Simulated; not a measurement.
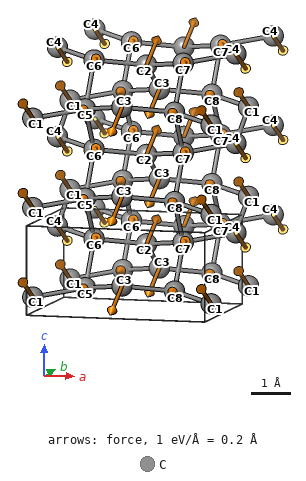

Starting geometry of crystalline C (a generated structure, set up in Pmna) (coarse preliminary run) with the computed forces as orange arrows. A ball-and-stick model of the cell of the calculation, repeated 1 × 2 × 3 with one cell outlined, seen slightly off an axis.

The calculation used DFT PBE, scalar-relativistic, plane waves, PAW. Settings: plane-wave cutoff 420 eV; k-point mesh 4 × 6 × 8; occupations gaussian; smearing width 0.1 eV; no spin polarisation; cell and atoms relaxed; force threshold 0.04 eV/Å; at most 70 steps.

What follows when this structure is relaxed?

It isn't relaxed: the largest force vector, on C atoms, is 6.69 eV/Å. The atoms end up moving mostly along the starting forces (cosine between the two patterns 0.90). Over 5 accepted moves (7 points after the start) the energy falls by 733 meV per atom. The largest force component goes from 5.9 to 0.0014 eV/Å. The pressure goes from 66.45 to 0.13 GPa. The SCF was repeated twice at an unchanged geometry on a basis and grid sized afresh for the cell, which shifted the energy by 4.9 meV per atom at most. The largest moves relative to the cell, 0.26 Å, are those of C1, C2, C3 and C4. C2 goes along [0 1 2]. Cell: a 4.864 → 5.051 Å (+3.8 %), b 3.641 → 3.571 Å (−1.9 %), c 2.370 → 2.525 Å (+6.5 %). Volume +8.5 %. Some distances before and after: C1–C4 1.997 → 1.546 Å, C1–C5 1.456 → 1.546 Å, C1–C4 (another image) 1.473 → 1.546 Å. New near contacts form: C1–C4 (2.00 → 1.55 Å), C2–C3 (2.00 → 1.55 Å). Among the angles between lasting bonds that change: C3–C2–C6 121.3° → 109.5°, C2–C6–C5 101.8° → 109.5°, C2–C6–C4 115.4° → 109.5°. The space group (tolerance 0.01 Å) goes from Pmna (No. 53) to Fd-3m (No. 227). The run took 31 s on 1 thread of Arm Neoverse V1, on a shared host, peak memory 0.33 GiB.
